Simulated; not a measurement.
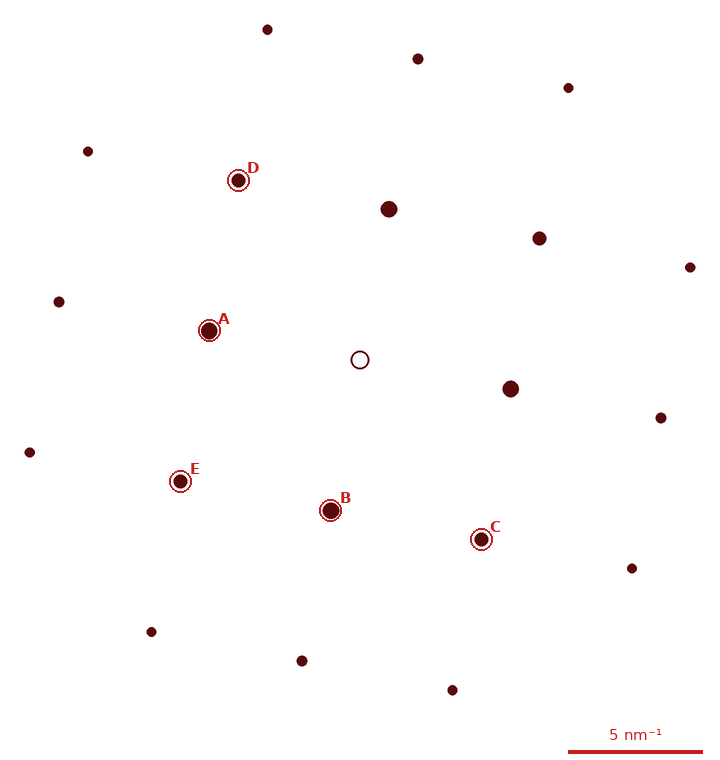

Kinematic zone-axis pattern, calculated for 300 keV electrons with B = 0.3 Å². The zone axis points towards the electron source and the pattern is seen from the source side.

Crystal: Ni, space group Fm-3m (No. 225), a = 3.48 Å. Structure: the end point of a relaxation with the program, DFT r2SCAN, scalar-relativistic, plane waves, PAW; the starting structure was generated, so it need not be a known form of this composition.

```cif
data_structure
_symmetry_space_group_name_H-M 'Fm-3m'
_symmetry_Int_Tables_number 225
_cell_length_a 3.4776
_cell_length_b 3.4776
_cell_length_c 3.4776
_cell_angle_alpha 90.000
_cell_angle_beta 90.000
_cell_angle_gamma 90.000
_cell_volume 42.06
loop_
_atom_site_label
_atom_site_type_symbol
_atom_site_symmetry_multiplicity
_atom_site_Wyckoff_symbol
_atom_site_fract_x
_atom_site_fract_y
_atom_site_fract_z
_atom_site_occupancy
Ni1 Ni 4 a 0.00000 0.00000 0.00000 1
```

Spot A is indexed -2 0 0 and spot B 0 -2 0.

Index the other marked spots.

C = −A + B = 2 -2 0 (d = 1.230 Å). D = A − B = -2 2 0 (d = 1.230 Å). E = A + B = -2 -2 0 (d = 1.230 Å).

Give [uvw].

The cross product of A and B is parallel to [001]; every spot obeys hu + kv + lw = 0.

What are the spacings of A and B and the angle between them?

d(A) = 1.739 Å, d(B) = 1.739 Å, and the angle is 90.0°.

Time and hardware: the r2SCAN cell relaxation behind this took 2.6 min on one thread (processor not recorded). The program was a development build.
